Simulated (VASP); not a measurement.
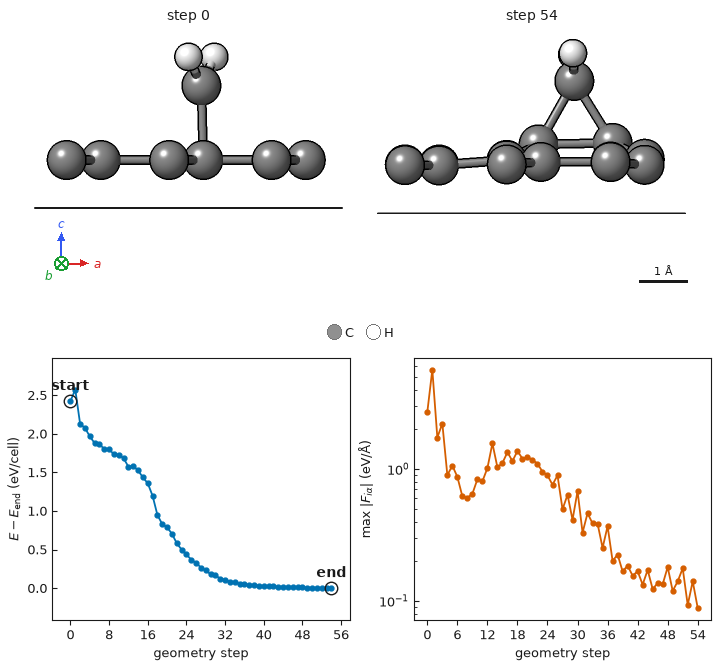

First and last geometry of a relaxation of a slab of composition H2C19, with the history of the run. A ball-and-stick model of the cell of the calculation, outlined in the plane, without the vacuum (origin shifted), seen along the b axis.

The run lets the atoms move in a fixed cell.

Method: VASP 6.6.1, Kohn-Sham DFT of a periodic cell, PBE, VASP PAW PBE potentials, recommended.

Input
```
PREC = Accurate
ENCUT = 520
EDIFF = 1E-7
ISMEAR = -1
SIGMA = 0.02
LREAL = Auto
LASPH = True
NELM = 100
ALGO = Fast
ISIF = 2
LWAVE = False
LCHARG = False
GGA = PE
IBRION = 2
NSW = 80
EDIFFG = -0.03
```

Launched with:
```bash
cat potpaw_PBE.64/C/POTCAR potpaw_PBE.64/H/POTCAR > POTCAR
mpirun -np 1 vasp_std > vasp.out
```

> Did the run converge, and what did it change?

The run was cut off at its time limit before the relaxation converged, so the last structure is only a point on the way. The atom that moves furthest relative to the structure's centre is an H atom (0.87 Å within the plane). By element the largest moves are H 0.87 Å, C 0.63 Å. The lattice vectors keep their values. Near-neighbour distances that change, for instance: C–C 2.133 → 1.518 Å, C–C 2.059 → 2.504 Å, C–C 2.125 → 2.519 Å, C–C 1.424 → 1.543 Å. New near contacts form, among them: C–C (2.13 → 1.52 Å). Bond angles that change, for instance: C–C–C 91.5° → 59.4°, C–C–C 87.5° → 114.2°, C–C–C 91.0° → 115.1°. Over 54 geometry steps the energy falls by 2.423 eV per cell of the calculation. Largest force component: 2.7 eV/Å at the start, 0.088 eV/Å at the end. At step 1 the optimiser overshot: the energy rose above the start, and later steps came back. It ran on 1 thread of Intel(R) Xeon(R) 6975P-C (Granite Rapids), with other jobs on the host.

Run time: the PBE relaxation behind this (21 atoms in its input) was stopped at its time limit after 61 min of wall time on one MPI rank of Intel Xeon 6975P-C (Granite Rapids). The machine was shared with other jobs, which can slow a run.
